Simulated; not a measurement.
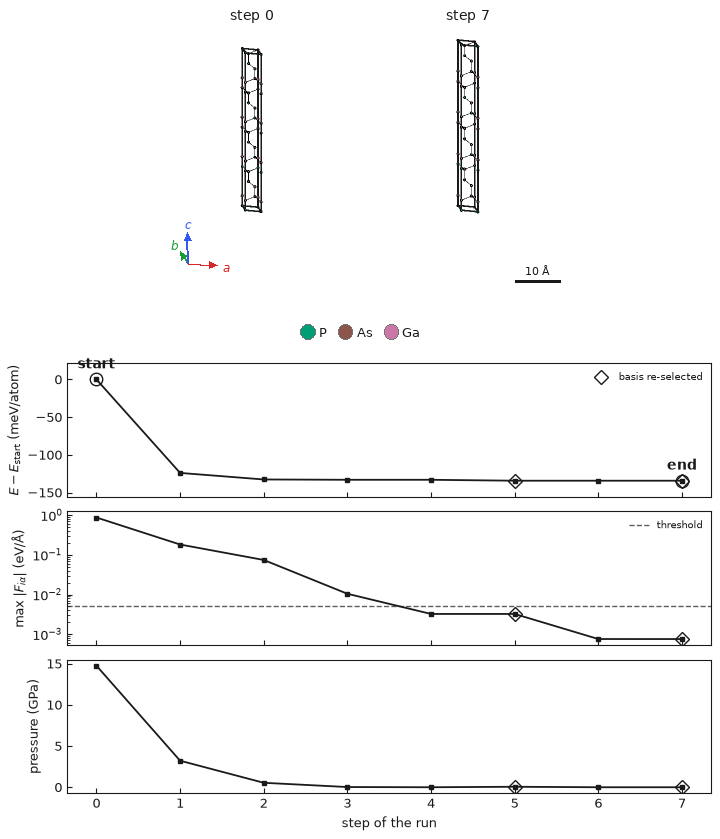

First and last geometry of a relaxation of crystalline Ga₂AsP (a generated structure, set up in R3m), with the history of the run. The picture is a ball-and-stick view of the conventional cell (3 times the calculation's cell), seen slightly off an axis. Lengths and directions refer to the drawn axes.

Computed with an electronic-structure code, DFT, PBE, plane waves, PAW. Settings: plane-wave cutoff 420 eV; k-point mesh 8 × 8 × 8; occupations fermi dirac; smearing width 0.02 eV; no spin polarisation; cell and atoms relaxed; force threshold 0.005 eV/Å.

**Read the history and describe the run.**

It converged. The energy falls by 134 meV per atom in 5 accepted moves (7 points after the start). The largest force component goes from 0.87 to 0.00076 eV/Å. The pressure goes from 14.75 to 0.00 GPa. At 2 points the geometry stayed and the basis and grid were re-selected for the new cell (energy shift of 1.2 meV per atom at most each time). The atom that moves furthest relative to the cell is a Ga atom (0.098 Å along −c). By element the largest moves are Ga 0.098 Å, As 0.049 Å, P 0.047 Å. The volume changes by +16.3 %, with a = b 3.782 → 3.977 Å (+5.1 %), c 37.060 → 38.980 Å (+5.2 %). Some distances before and after: As–Ga 2.316 → 2.478 Å, As–Ga 2.316 → 2.453 Å, Ga–P 2.316 → 2.420 Å, Ga–P 2.316 → 2.385 Å. The space group stays R3m (No. 160).

```
step  E − E(0), meV/atom  largest force component, eV/Å  pressure, GPa  volume, Å³/atom                      note
   0                0.00                         0.8711          14.75           19.132                          
   1             -123.90                         0.1820           3.22           21.302                          
   2             -132.59                         0.0743           0.54           22.058                          
   3             -133.00                         0.0105           0.02           22.218                          
   4             -133.00                         0.0032           0.00           22.226                          
   5             -134.22                         0.0032           0.06           22.226  same geometry, new basis
   6             -134.22                         0.0008           0.00           22.246                          
   7             -134.23                         0.0008           0.00           22.246  same geometry, new basis
```

The PBE relaxation behind this (8 atoms in its input) took 1.8 min (wall time) on 4 threads of Arm Neoverse V1, with a peak memory of 0.82 GiB. Command: `dft run input.yaml --threads 4 --pin off --max-ram 6451MiB --backend cpu --events-out ev --progress --plain --runs-dir out`. The host was shared with other jobs. The program was a development build.
